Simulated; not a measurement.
```yaml
crystal:
  lattice:
    - [6.85971, 0.00000, 0.00000]
    - [-3.42986, 5.94069, 0.00000]
    - [0.00000, 0.00000, 5.83832]
  atoms:
    - { symbol: Rb, position: [0.66667, 0.33333, 0.25000] }
    - { symbol: Rb, position: [0.33333, 0.66667, 0.75000] }
    - { symbol: Ni, position: [0.00000, 0.00000, 0.00000] }
    - { symbol: Ni, position: [0.00000, 0.00000, 0.50000] }
    - { symbol: Cl, position: [0.15955, 0.84045, 0.25000] }
    - { symbol: Cl, position: [0.31910, 0.15955, 0.75000] }
    - { symbol: Cl, position: [0.15955, 0.31910, 0.25000] }
    - { symbol: Cl, position: [0.84045, 0.15955, 0.75000] }
    - { symbol: Cl, position: [0.68090, 0.84045, 0.25000] }
    - { symbol: Cl, position: [0.84045, 0.68090, 0.75000] }
```

Space group P6₃/mmc; a generated structure, not necessarily the stable one; changed on purpose from its base cell (volume × 0.91, shape and atoms relaxed); computed pressure about 2 GPa in this cell; spin-polarised.

Computed with DFT PBE, scalar-relativistic, plane waves, PAW.

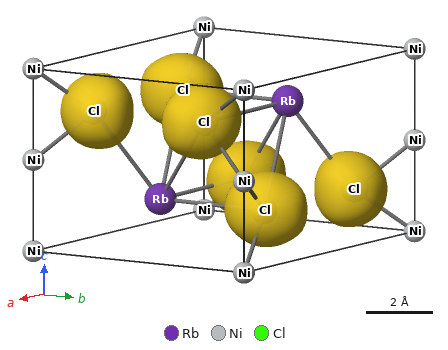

RbNiCl₃. Isosurface of the electron localisation function at 0.7 (yellow), seen at an oblique angle. Only the valence region is drawn (cores and ρ < 0.01 e/Å³ removed). Sticks mark near contacts.

Core electrons are frozen (PAW), and the valence fields are smoothed inside the atomic spheres.

Identify the bonds, lone pairs and shells in this picture.

Answer. The surface consists of six regions wrapped around Cl (the valence shell of each), counted in one cell of 10 atoms. Any copies at cell faces, edges or corners count once. Profiles from the grid: Ni–Cl (2.39 Å): the ELF peaks at about 0.85 in the valence shell of Cl, 0.7 Å from its nucleus, and is about 0.40 at the midpoint. Rb–Cl (3.43 Å): the ELF is about 0.05 at the midpoint: a largely ionic contact.

Does the calculation make it a metal, or give it a gap?

Answer. It is gapped, with a Kohn–Sham gap of 1.0 eV on the k-point mesh, an upper bound to the gap of this method.

Time and hardware: the PBE fixed-volume relaxation behind this (10 atoms in its input) needed 4.9 min (wall time) on one thread of Arm Neoverse V1, with a peak memory of 0.9 GiB. Command: `dft run input.yaml --threads 1 --pin off --max-ram 2560MiB --backend cpu --events-out ev --progress --plain --runs-dir out`. The host was shared, so the time is rough. The program was a development build.
